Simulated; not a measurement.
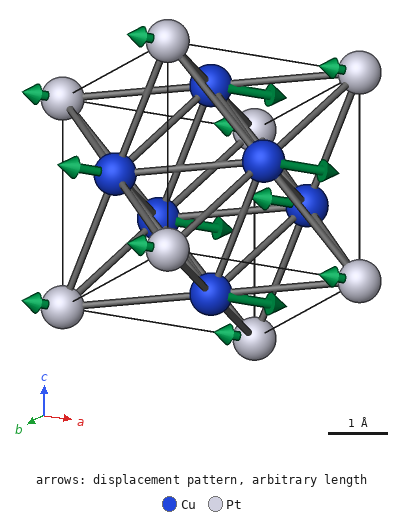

Normal modes of solid Cu₃Pt (a generated structure), space group Pm-3m (No. 221), at the zone centre. The optical levels lie at 134 (×3), 173 (×3), 223 (×3) cm⁻¹. One mode is drawn. The green arrows give the relative displacements of the atoms. The picture is a ball-and-stick view of the cell of the calculation, seen from a free direction.

Theory: DFT PBE, scalar-relativistic, plane waves, PAW. Settings: plane-wave cutoff 420 eV; k-point mesh 12 × 12 × 12; occupations fermi dirac; smearing width 0.15 eV; no spin polarisation.

The frequencies depend somewhat on the k-mesh and the smearing.

**Which of these frequencies is the drawn mode's?**

The level at 223 cm⁻¹. This is the T₁u mode (triply degenerate; one member of the set is drawn), the highest optical level, infrared-active by symmetry. All motion is along a; the kinetic energy is shared as Cu 82 %, Pt 18 %. The crystal is a metal, so free carriers screen the infrared response.

The PBE phonon run behind this needed 57 min (wall time) on one thread of Arm Neoverse V1, with a peak memory of 1.8 GiB. Launch command: `dft run input.yaml --threads 1 --pin off --max-ram 2560MiB --backend cpu --events-out ev --progress --plain --runs-dir out`. The host was shared, and the program was a development build.
